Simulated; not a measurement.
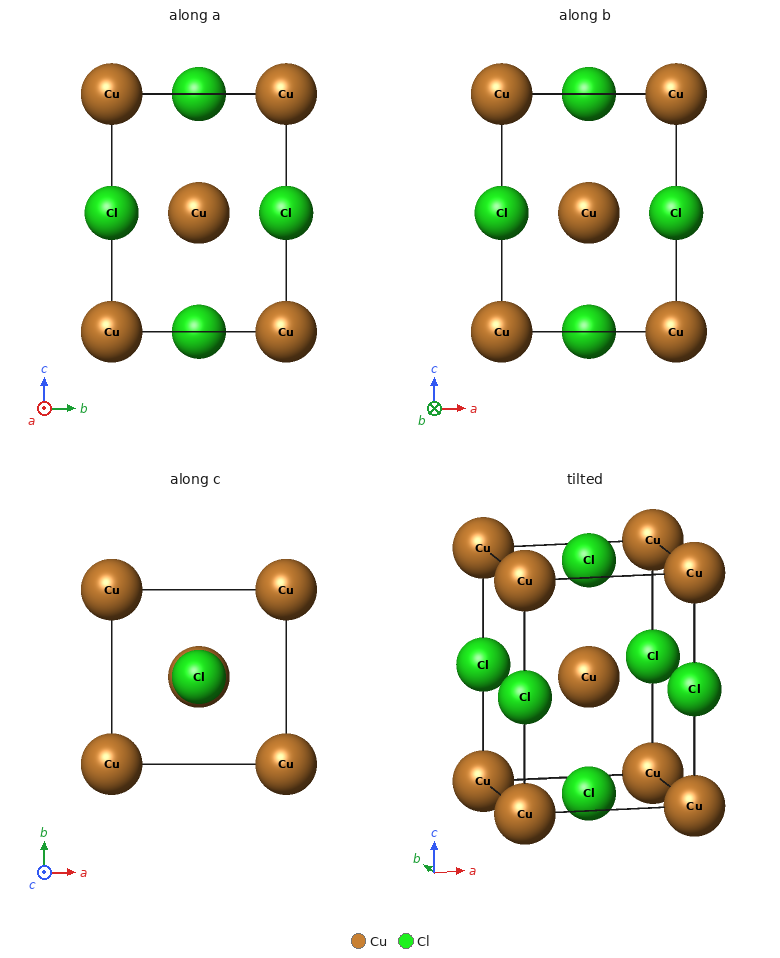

We look at a spheres-only model of the crystal along the a axis, along the b axis, along the c axis and slightly off an axis. The box is the conventional unit cell; atoms on or close to its faces, edges and corners are drawn wherever they repeat.

Lattice parameters: a = 3.5932 Å, b = 3.5932 Å, c = 4.8925 Å, α = 90.000°, β = 90.000°, γ = 90.000°.

**Give the structure in the form of a CIF with its space group and independent sites.**

```cif
data_structure
_symmetry_space_group_name_H-M 'I 4/m m m'
_symmetry_Int_Tables_number 139
_cell_length_a 3.5932
_cell_length_b 3.5932
_cell_length_c 4.8925
_cell_angle_alpha 90.000
_cell_angle_beta 90.000
_cell_angle_gamma 90.000
_cell_volume 63.17
loop_
_atom_site_label
_atom_site_type_symbol
_atom_site_symmetry_multiplicity
_atom_site_Wyckoff_symbol
_atom_site_fract_x
_atom_site_fract_y
_atom_site_fract_z
_atom_site_occupancy
Cu1 Cu 2 a 0.0000 0.0000 0.0000 1
Cl1 Cl 2 b 0.0000 0.0000 0.5000 1
```

The structure comes from a structure type filled with these elements by a generator (whether the compound takes this form wasn't checked). The cell was then strained or its atoms displaced on purpose. The program was used for an electronic-structure calculation on it.

At this level of theory the cell isn't at rest (compressed, at 5 GPa), so its distances can differ from those at equilibrium, the more so the softer the solid.

Timing: the HSE06 single point behind this (2 atoms in its input) took 17 s (wall time) on 4 threads (processor not recorded). The program was a development build.
